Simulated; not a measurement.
# Field-gradient calculation of NaCSN (part 1 of 2)

System: NaCSN (16 atoms in the cell).
Method: DFT, PBE, plane-wave PAW, default files, scalar-relativistic, no spin polarisation.

Its volume is 0.97 times that of the source entry. It belongs to a series of runs on one base structure; here: volume scaled by 0.97. Figures and captions count atoms from 1; the log counts them from 0 in places.

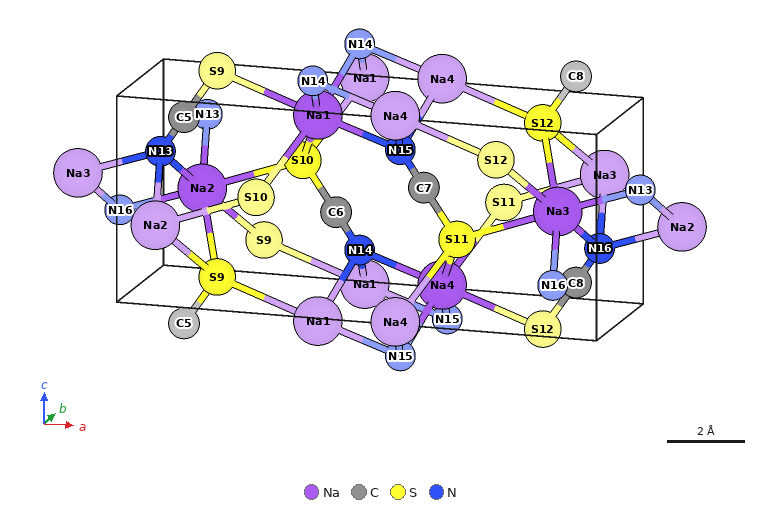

**Figure 1.** The structure (ball-and-stick view of the cell of the calculation, seen at an oblique angle; neighbours outside the cell are drawn fainter; atoms are numbered from 1 in the order of the input).

## Input file
```yaml
crystal:
  lattice:
    - [13.244839244, 0.0, 0.0]
    - [0.0, 4.0486840439, 0.0]
    - [0.0, 0.0, 5.6028243738]
  atoms:
    - { symbol: Na, position: [0.3949500345, 0.25, 0.9374644271] }
    - { symbol: Na, position: [0.1050499655, 0.75, 0.4374644271] }
    - { symbol: Na, position: [0.8949500345, 0.25, 0.5625355729] }
    - { symbol: Na, position: [0.6050499655, 0.75, 0.0625355729] }
    - { symbol: C, position: [0.1159088875, 0.25, 0.8739179806] }
    - { symbol: C, position: [0.3840911125, 0.75, 0.3739179806] }
    - { symbol: C, position: [0.6159088875, 0.25, 0.6260820194] }
    - { symbol: C, position: [0.8840911125, 0.75, 0.1260820194] }
    - { symbol: S, position: [0.1851087898, 0.25, 0.1122663135] }
    - { symbol: S, position: [0.3148912102, 0.75, 0.6122663135] }
    - { symbol: S, position: [0.6851087898, 0.25, 0.3877336865] }
    - { symbol: S, position: [0.8148912102, 0.75, 0.8877336865] }
    - { symbol: "N", position: [0.0668487763, 0.25, 0.6992367179] }
    - { symbol: "N", position: [0.4331512237, 0.75, 0.1992367179] }
    - { symbol: "N", position: [0.5668487763, 0.25, 0.8007632821] }
    - { symbol: "N", position: [0.9331512237, 0.75, 0.3007632821] }
kpoints:
  mp_grid: { grid: [2, 5, 4] }
scf:
  occupations: { method: fermi_dirac, width: 0.02 }
hamiltonian:
  xc: pbe
  pseudopotentials: { kind: paw }
output:
  forces: true
  stress: true
  populations: true
  efg:
    quadrupole_moments_barn: { Na: 0.104, S: -0.0694, "N": 0.02044 }
    contact_densities: true
  write_density: true
  write_potential: true
  elf: true
  volumetric_format: npy
```

Hardware: 1 thread of an Arm (aarch64) CPU, shared host.

Launch command:
```bash
dft run input.yaml --threads 1 --pin off --max-ram 3072MiB --backend cpu --events-out ev --progress --plain --runs-dir out
```

## What the program printed
```
Engine: dft, aarch64-unknown-linux-gnu
Pseudopotentials: kind: paw
Pseudopotential: Na, paw, valence charge 9, recommended cutoff 420 eV (normal), Na.paw
Pseudopotential: C, paw, valence charge 4, recommended cutoff 420 eV (normal), C.paw
Pseudopotential: S, paw, valence charge 6, recommended cutoff 420 eV (normal), S.paw
Pseudopotential: N, paw, valence charge 5, recommended cutoff 420 eV (normal), N.paw
Functional definition: PBE
  parameter kappa = 0.804
  parameter beta = 0.06672455060314922
  exchange = pbe_x(kappa = kappa, mu = beta*pi^2/3)
  correlation = pbe_c(beta = beta)
Crystal: 16 atoms, lattice volume = 300.447 Å³
Basis set: ecut = 420 eV, 5883 PW (Γ), exchange–correlation on 180×60×80 points (8 copies of the dense FFT grid, shifted against one another)
Bands: 64, of which v1, the nominal top of the filled ones, is band 48 counted from 1 (47 counted from 0)
Symmetry: 8 space group operations
Space group: Pnma (ITA 62), of the structure as read, at distance tolerance 6.7e-5 Å
k-points: 18 of 40
Non-local potential: Na, projectors of the file, l = 0: 3, l = 1: 2, l = 2: 1
Non-local potential: C, projectors of the file, l = 0: 2, l = 1: 2, l = 2: 1
Non-local potential: S, projectors of the file, l = 0: 2, l = 1: 2, l = 2: 2
Non-local potential: N, projectors of the file, l = 0: 2, l = 1: 2, l = 2: 1
PAW form: soft (Blöchl's): semilocal exchange-correlation on the pseudo side does not see the compensation charge
PAW one-centre angular grid: Na, 110 points (default); XC on 64 Gauss nodes
PAW one-centre angular grid: C, 110 points (default); XC on 64 Gauss nodes
PAW one-centre angular grid: S, 110 points (default); XC on 64 Gauss nodes
PAW one-centre angular grid: N, 110 points (default); XC on 64 Gauss nodes
Initial density: superposition of atomic densities (neutral atoms: chi_scale 0, normalization atom), corrected by the library's trained network
Initial wavefunctions: pseudopotential atomic-orbital guess
Functional: x = pbe(κ = 0.804, μ = 0.2195149727645171), c = pbe(β = 0.06672455060314922)
SCF iter   1: F=—  HF=-12099.284798 eV  |F-HF|=—  |Δ(HF+E_count)|=         —  Δρ=8.14e-4  dr2=9.62e-4  ethr=1.77e-3  ⟨swp⟩=6.6  Hψ=4830  notcnv=0  defer=13
preconditioner: auto → Resta (q_TF=auto, 2.256 Å⁻¹)  ε∞=3.0  [insulator: Δε(μ)=4.204 eV  Ē_g=11.996 eV  σ=0.020 eV  W_gap=1.00  n_scr=62 (ndim 8)  ℏωp=17.1 eV  f_vac=0.086  D(μ)=0.00/eV (n_scr^D=0)  ε∞_Penn≈3.0]
SCF iter   2: F=—  HF=-12099.285959 eV  |F-HF|=—  |Δ(HF+E_count)|=   1.16e-3  Δρ=5.21e-4  dr2=4.86e-4  ethr=1.00e-6  ⟨swp⟩=3.0  Hψ=2615  notcnv=0  defer=121
SCF iter   3: F=—  HF=-12099.288775 eV  |F-HF|=—  |Δ(HF+E_count)|=   2.82e-3  Δρ=2.31e-4  dr2=6.81e-5  ethr=5.06e-7  ⟨swp⟩=3.0  Hψ=1844  notcnv=0  defer=121
SCF iter   4: F=—  HF=-12099.289262 eV  |F-HF|=—  |Δ(HF+E_count)|=   4.87e-4  Δρ=9.40e-5  dr2=2.08e-5  ethr=7.09e-8  ⟨swp⟩=2.0  Hψ=1504  notcnv=0  defer=121
SCF iter   5: F=—  HF=-12099.289369 eV  |F-HF|=—  |Δ(HF+E_count)|=   1.08e-4  Δρ=5.63e-5  dr2=1.01e-5  ethr=2.17e-8  ⟨swp⟩=2.0  Hψ=1556  notcnv=0  defer=121
SCF iter   6: F=—  HF=-12099.289371 eV  |F-HF|=—  |Δ(HF+E_count)|=   2.10e-6  Δρ=2.85e-5  dr2=2.46e-6  ethr=1.06e-8  ⟨swp⟩=2.2  Hψ=1424  notcnv=0  defer=121
SCF iter   7: F=-12099.289371 eV  HF=-12099.289371 eV  |F-HF|=2.26e-8  |Δ(HF+E_count)|=   7.24e-8  Δρ=3.39e-6  dr2=3.15e-8  ethr=1.04e-10  ⟨swp⟩=14.0  Hψ=8857  notcnv=0
SCF 1 converged in 7 iterations: F = -12099.289371 eV  dr2 = 3.15e-8
  greatest PAW one-centre occupation: 0.999 electrons in one spin orbital (limit 2), on the Na atom at site 2 (counted from 0), in its partial waves of l = 0
```

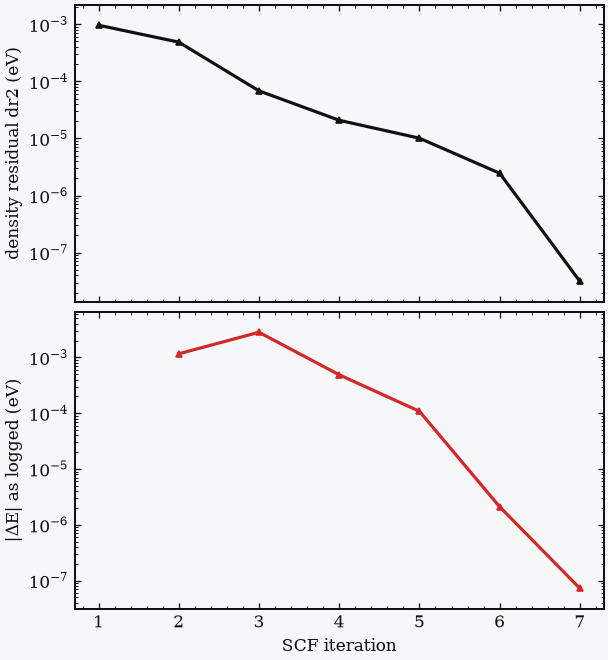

**Figure 2.** Convergence of the self-consistent field: density residual dr2 and size of the energy change against the SCF iteration. The residual falls at every step.

```
SCF converged after 7 iterations
Free energy (F): -12099.289371 eV
Harris-Foulkes:  -12099.289371 eV  (|F-HF|=2.26e-8)
Internal energy: -12099.289371 eV  (E = F + TS)
E sigma→0 (E₀):  -12099.289371 eV
Fermi energy:    3.816632 eV
--- Per-component energies (eV) ---
  E_band       = -1159.961863
  E_kinetic    = 1784.082117
  E_local      = -8241.241241  (includes V_loc(G=0)·N_el)
  E_nonlocal   = 876.757307
  E_hartree    = 2893.680626
  E_xc         = -970.136051
  E_vxc        = -1083.064084  (∫ρ·V_xc dr)
  E_paw        = -4361.469889  (= ΣΔE_a)
  E_vpaw       = -283.852058  (= ΣTr[D̂ρ^β])
  E_aug_tail   = 0.000256  (compensation charges beyond the density's cutoff)
  E_ewald      = -4080.962495
  E_smearing   = -0.000000  (= −TS)
  E_closure    = -0.000000  (closes the sum)
  Σ components = -12099.289371   (vs F -12099.289371, Δ=0.00e0)
--- Forces (eV/Å), atoms counted from 1 ---
  atom   1  Na    -0.00972263     0.00000000     0.00470198
  atom   2  Na     0.00972263     0.00000000     0.00470198
  atom   3  Na    -0.00972263    -0.00000000    -0.00470198
  atom   4  Na     0.00972263    -0.00000000    -0.00470198
  atom   5  C      0.33752945     0.00000000     0.54213698
  atom   6  C     -0.33752945     0.00000000     0.54213698
  atom   7  C      0.33752945    -0.00000000    -0.54213698
  atom   8  C     -0.33752945    -0.00000000    -0.54213698
  atom   9  S      0.34199663     0.00000000     0.48470875
  atom  10  S     -0.34199663     0.00000000     0.48470875
  atom  11  S      0.34199663    -0.00000000    -0.48470875
  atom  12  S     -0.34199663    -0.00000000    -0.48470875
  atom  13  N     -0.65551543    -0.00000000    -0.99443918
  atom  14  N      0.65551543    -0.00000000    -0.99443918
  atom  15  N     -0.65551543     0.00000000     0.99443918
  atom  16  N      0.65551543     0.00000000     0.99443918
  max |Σ_I F_I| component: 1.11e-16 eV/Å
--- Stress (GPa, compression-positive) ---
        2.916138      -0.000000      -0.000000
       -0.000000       0.960704      -0.000000
       -0.000000      -0.000000       4.639593
  P = ⅓ Tr σ = 2.8388 GPa (28.388 kbar)
--- PAW observables at the nuclei: V_zz in 10²¹ V/m², potentials from the cell's mean, atoms counted from 1 ---
  atom   1  Na V_zz =    +0.474125   η = 0.8732   by run symmetry: allowed   C_q = +1.1923 MHz
            electrostatic potential = -974.751948 V   contact ρ = 5904.280928 e/Å³
  atom   2  Na V_zz =    +0.474125   η = 0.8732   by run symmetry: allowed   C_q = +1.1923 MHz
            electrostatic potential = -974.751948 V   contact ρ = 5904.280928 e/Å³
  atom   3  Na V_zz =    +0.474125   η = 0.8732   by run symmetry: allowed   C_q = +1.1923 MHz
            electrostatic potential = -974.751948 V   contact ρ = 5904.280928 e/Å³
  atom   4  Na V_zz =    +0.474125   η = 0.8732   by run symmetry: allowed   C_q = +1.1923 MHz
            electrostatic potential = -974.751948 V   contact ρ = 5904.280928 e/Å³
  atom   5  C  V_zz =    -3.295178   η = 0.0471   by run symmetry: allowed
            electrostatic potential = -408.427545 V   contact ρ = 869.650060 e/Å³
  atom   6  C  V_zz =    -3.295178   η = 0.0471   by run symmetry: allowed
            electrostatic potential = -408.427545 V   contact ρ = 869.650060 e/Å³
  atom   7  C  V_zz =    -3.295178   η = 0.0471   by run symmetry: allowed
            electrostatic potential = -408.427545 V   contact ρ = 869.650060 e/Å³
  atom   8  C  V_zz =    -3.295178   η = 0.0471   by run symmetry: allowed
            electrostatic potential = -408.427545 V   contact ρ = 869.650060 e/Å³
  atom   9  S  V_zz =   +21.186385   η = 0.0387   by run symmetry: allowed   C_q = -35.5525 MHz
            electrostatic potential = -1628.062101 V   contact ρ = 19766.715600 e/Å³
  atom  10  S  V_zz =   +21.186385   η = 0.0387   by run symmetry: allowed   C_q = -35.5525 MHz
            electrostatic potential = -1628.062101 V   contact ρ = 19766.715600 e/Å³
  atom  11  S  V_zz =   +21.186385   η = 0.0387   by run symmetry: allowed   C_q = -35.5525 MHz
            electrostatic potential = -1628.062101 V   contact ρ = 19766.715600 e/Å³
  atom  12  S  V_zz =   +21.186385   η = 0.0387   by run symmetry: allowed   C_q = -35.5525 MHz
            electrostatic potential = -1628.062101 V   contact ρ = 19766.715600 e/Å³
  atom  13  N  V_zz =    -4.124211   η = 0.0468   by run symmetry: allowed   C_q = -2.0383 MHz
            electrostatic potential = -508.996138 V   contact ρ = 1416.510166 e/Å³
  atom  14  N  V_zz =    -4.124211   η = 0.0468   by run symmetry: allowed   C_q = -2.0383 MHz
            electrostatic potential = -508.996138 V   contact ρ = 1416.510166 e/Å³
  atom  15  N  V_zz =    -4.124211   η = 0.0468   by run symmetry: allowed   C_q = -2.0383 MHz
            electrostatic potential = -508.996138 V   contact ρ = 1416.510166 e/Å³
  atom  16  N  V_zz =    -4.124211   η = 0.0468   by run symmetry: allowed   C_q = -2.0383 MHz
            electrostatic potential = -508.996138 V   contact ρ = 1416.510166 e/Å³
--- Band table (eV; the first three rows and the last of 18) ---
  k-point 0: bands = ["-48.3265", "-48.3265", "-48.3249", "-48.3249", "-20.2656", "-20.2649", "-20.2643", "-20.2640", "-20.2499", "-20.2498", "-20.2447", "-20.2446", "-20.2346", "-20.2344", "-20.2301", "-20.2285", "-15.5045", "-15.4810", "-15.4387", "-15.4194", "-11.7700", "-11.7475", "-11.5972", "-11.5845", "-4.4877", "-4.4398", "-4.2933", "-4.2485", "-2.7707", "-2.4978", "-2.2338", "-2.1027", "-2.1023", "-2.0539", "-1.9759", "-1.9723", "-1.9478", "-1.8103", "-1.7282", "-1.6992", "0.0752", "0.4966", "0.7527", "1.2287", "1.4263", "1.4443", "1.6808", "1.7129", "6.1178", "6.6444", "6.6520", "6.8134", "6.8135", "6.9622", "7.1938", "7.2775", "7.3177", "7.3197", "7.3262", "7.6266", "8.0408", "8.6520", "9.0734", "9.0955"]
```

Time and hardware: the run behind this (16 atoms in its input) took 37 s of wall time on one thread (processor not recorded). The program was a development build.
